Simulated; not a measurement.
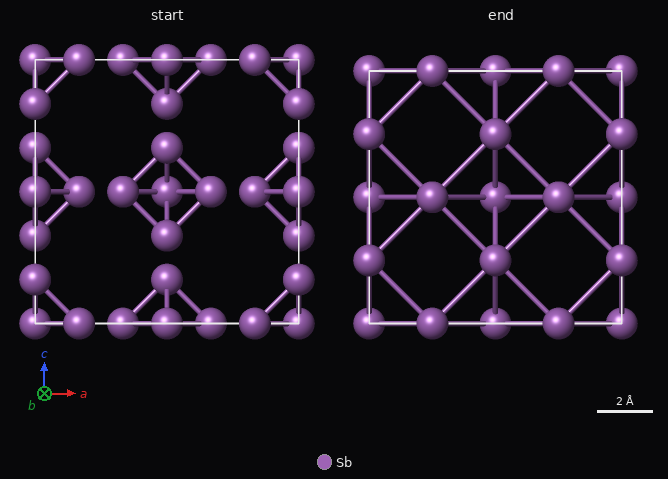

The structure of crystalline Sb (built on the random type) (coarse preliminary run) before (left) and after (right) a relaxation, at one scale.

Style: ball-and-stick. Shown: the conventional cell (4 times the calculation's cell), along the b axis. Lengths and directions refer to the drawn axes.

Case: random cell with space group Fm-3m (No. 225).

Method: DFT PBE, scalar-relativistic, plane waves, PAW. Settings: plane-wave cutoff 420 eV; k-point mesh 4 × 4 × 4; occupations gaussian; smearing width 0.1 eV; no spin polarisation; cell and atoms relaxed; force threshold 0.04 eV/Å; at most 70 steps.

Summarise the run.

Answer. The energy falls by 6139 meV per atom in 7 accepted moves (8 points after the start). The largest force component goes from 34 to 0.0039 eV/Å. The pressure goes from 77.22 to −0.27 GPa. The SCF was repeated once at an unchanged geometry on a basis and grid sized afresh for the cell, which shifted the energy by 0.8 meV per atom at most. The largest moves relative to the cell, 0.77 Å, are those of Sb atoms. The drawn cell changes as follows: a = b = c 9.590 → 9.189 Å (−4.2 %); the volume changes by −12.0 %. Some distances before and after: Sb–Sb 4.521 → 3.248 Å, Sb–Sb 2.260 → 3.249 Å. New near contacts form: Sb–Sb (4.52 → 3.25 Å). The space group (tolerance 0.01 Å) goes from Fm-3m (No. 225) to Pm-3m (No. 221).

Time and hardware: the PBE cell relaxation behind this (6 atoms in its input) took 56 s on one thread (processor not recorded). The program was a development build.
